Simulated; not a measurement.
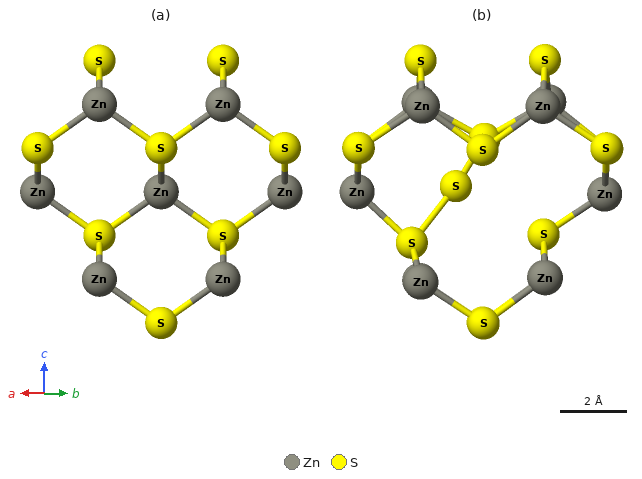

Left: perfect ZnS. Right: the same region with one point defect, after relaxing the atoms in a supercell of 64 sites. A ball-and-stick model of the atoms within 4.6 Å of one point, in a slice 4.2 Å thick across the line of sight, seen along [110].

All numbers below come from DFT, PBEsol, PAW, plane waves. (plane-wave cutoff 420 eV; k-point mesh 1 × 1 × 1; mesh shifted by (0.25, 0.25, 0.25); collinear spin) Fermi-Dirac smearing of 0.01 eV. A uniform background neutralises the charged cell. The axes drawn are those of the host's conventional cell.

Question: Which defect is it?

Answer: A zinc atom is replaced by sulfur.

The charge state of the cell is −1.

Question: How does the lattice respond?

Answer: In the host the Zn atom has 4 S at 2.32 Å; the S atom ends with 2 S at 2.26 to 2.33 Å. Of the host's atoms, a sulfur atom moves furthest from its site, by 0.40 Å. The S atom itself moves about 1.06 Å from where it was put, the exact value depending on how a shift of the host is counted. The cell's net moment is 1.00 μB.

Limits of the set-up: the cell is charged, on a uniform background, and energies carry no finite-size correction.

Cost: the PBEsol relaxation behind this (64 atoms in its input) took 22 s of wall time on one NVIDIA GB300 GPU, with 8 threads of Arm Neoverse V2. The command was `dft run in.yaml --threads 8 --pin off --max-ram 118750MiB --runs-dir r --events-out ev --progress --plain --backend cuda --devices 0,`. The machine was shared, and the program was a development build.
